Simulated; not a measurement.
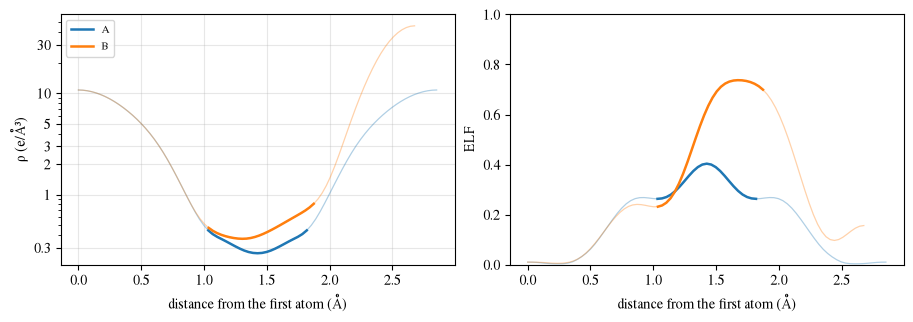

*InAs. Valence charge density (pseudo) and electron localisation function along straight lines between neighbouring atoms. Thin, pale parts lie inside the atomic spheres.*

Space group P-6m2; a generated structure, not necessarily the stable one; computed pressure about 6 GPa in this cell; PAW files of the earlier set (soft_1).

Theory: Kohn-Sham DFT of a periodic cell, PBE, built-in PAW.

Core electrons are frozen (PAW), and the valence fields are smoothed inside the atomic spheres.

Q: Which curve belongs to which contact (In–As and In–In)? The first atom named is at distance zero.

A: Curve A: In–In (2.85 Å): ρ is about 0.26 e/Å³ halfway; the ELF is about 0.40 at the midpoint. Curve B: In–As (2.68 Å): ρ at the midpoint is about 0.37 e/Å³; the ELF is about 0.50 at the midpoint.

Timing: the PBE single point behind this (2 atoms in its input) took 3.7 s of wall time on 2 threads of Arm Neoverse V1, with a peak memory of 0.35 GiB. The host was shared, and the program was a development build.
